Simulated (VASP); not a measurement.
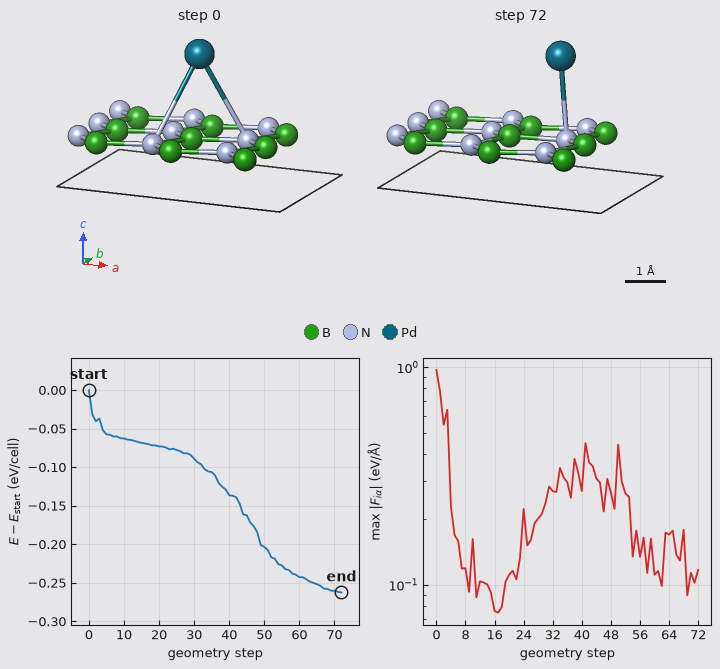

First and last geometry of a relaxation of a slab of composition B₉PdN₉, with the history of the run. A ball-and-stick model of the cell of the calculation, outlined in the plane, without the vacuum (origin shifted), seen slightly off an axis.

The run lets the atoms move in a fixed cell.

The calculation used Kohn-Sham DFT of a periodic cell, PBE, VASP PAW PBE potentials, recommended (VASP 6.6.1).

Input
```
SYSTEM = B9PdN9
PREC     = Accurate       ! precision mode
ENCUT    = 520            ! plane-wave cutoff, eV
EDIFF    = 1E-7           ! SCF threshold, eV
ISMEAR   = -1             ! smearing method
SIGMA    = 0.02           ! smearing width, eV
LREAL    = Auto         
LASPH    = .True.         ! aspherical terms in the spheres
NELM     = 100            ! most SCF steps
ALGO     = Fast           ! electronic algorithm
ISIF     = 2              ! what is computed and relaxed
LWAVE    = .False.        ! write WAVECAR
LCHARG   = .False.        ! write CHGCAR
GGA      = PE             ! functional
IBRION   = 2              ! ionic algorithm
NSW      = 80             ! ionic steps
EDIFFG   = -0.03          ! ionic threshold
```

Launched with:
```bash
cat potpaw_PBE.64/B/POTCAR potpaw_PBE.64/N/POTCAR potpaw_PBE.64/Pd/POTCAR > POTCAR
mpirun -np 1 vasp_std > vasp.out
```

> Did the run converge, and what did it change?

The run was cut off at its time limit before it had confirmed the relaxation, so the last structure need not be the relaxed one. After 72 geometry steps the energy has fallen by 0.262 eV per cell of the calculation. The largest force component goes from 0.97 to 0.12 eV/Å. The atom that moves furthest relative to the layer's centre is the Pd atom (1.03 Å within the plane). By element the largest moves are Pd 1.03 Å, B 0.11 Å, N 0.07 Å. The lattice vectors keep their values. Near-neighbour distances that change, for instance: N–Pd 2.569 → 3.205 Å, N–Pd 2.529 → 2.137 Å, B–N 1.449 → 1.466 Å, B–N 1.449 → 1.444 Å. Among the angles between lasting bonds that change: B–N–Pd 112.2° → 91.5°, B–N–Pd 63.0° → 83.3°, B–N–Pd 94.4° → 89.0°.

Cost: the PBE relaxation behind this (19 atoms in its input) was stopped at its time limit after 89 min of wall time on one MPI rank of Intel Xeon 6975P-C (Granite Rapids). The host was shared with other jobs.
